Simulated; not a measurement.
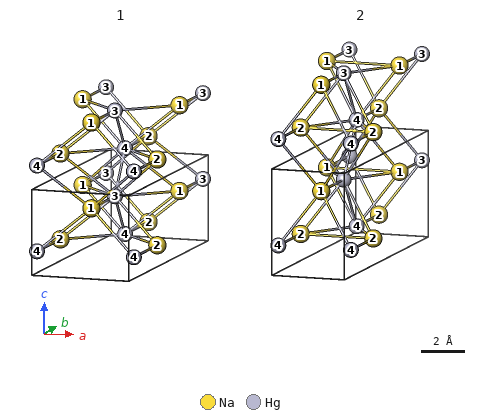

Two geometries of solid NaHg (a generated structure, set up in Cmcm) (coarse preliminary run), drawn at one scale. One is the start of a relaxation, the other its converged end. The picture is a ball-and-stick view of the conventional cell (2 times the calculation's cell), repeated 1 × 1 × 2 with one cell outlined, seen slightly off an axis. Lengths and directions refer to the drawn axes.

Level of theory: DFT PBE, scalar-relativistic, plane waves, PAW. Settings: plane-wave cutoff 420 eV; k-point mesh 4 × 4 × 4; occupations gaussian; smearing width 0.1 eV; no spin polarisation; cell and atoms relaxed; force threshold 0.04 eV/Å; at most 70 steps.

Q: Which of the two is the end point?

A: Structure 2 is the relaxed one. Over 12 accepted moves (14 points after the start) the energy falls by 358 meV per atom. Largest force component: 3.4 eV/Å at the start, 0.0056 eV/Å at the end. The pressure goes from 8.53 to 0.03 GPa. At 2 points the geometry stayed and the basis and grid were re-selected for the new cell (energy shift of 9.4 meV per atom at most each time). The largest moves relative to the cell, 0.19 Å, are those of Na1 and Na2. Na2 goes along −b. Largest moves by element: Na 0.19 Å, Hg 0.15 Å. The drawn cell changes as follows: a 4.778 → 3.576 Å (−25.2 %), b 11.283 → 11.956 Å (+6.0 %), c 4.062 → 5.035 Å (+24.0 %); the volume changes by −1.7 %. Among the contacts that change: Na1–Na1 4.778 → 3.576 Å, Hg3–Hg4 2.492 → 3.113 Å, Na1–Hg3 3.340 → 3.201 Å, Na1–Hg4 3.251 → 3.230 Å. The space group stays Cmcm (No. 63).

Limits of the set-up: the k-point mesh is coarse for a cell with partly filled bands.

Timing: the PBE cell relaxation behind this (4 atoms in its input) took 19 s of wall time on one thread of AMD EPYC 9R45 (Zen 5), with a peak memory of 0.49 GiB. Launch command: `dft run input.yaml --threads 1 --pin off --max-ram 2560MiB --backend cpu --events-out ev --progress --plain --runs-dir out`. The host was shared, so the time is rough. The program was a development build.
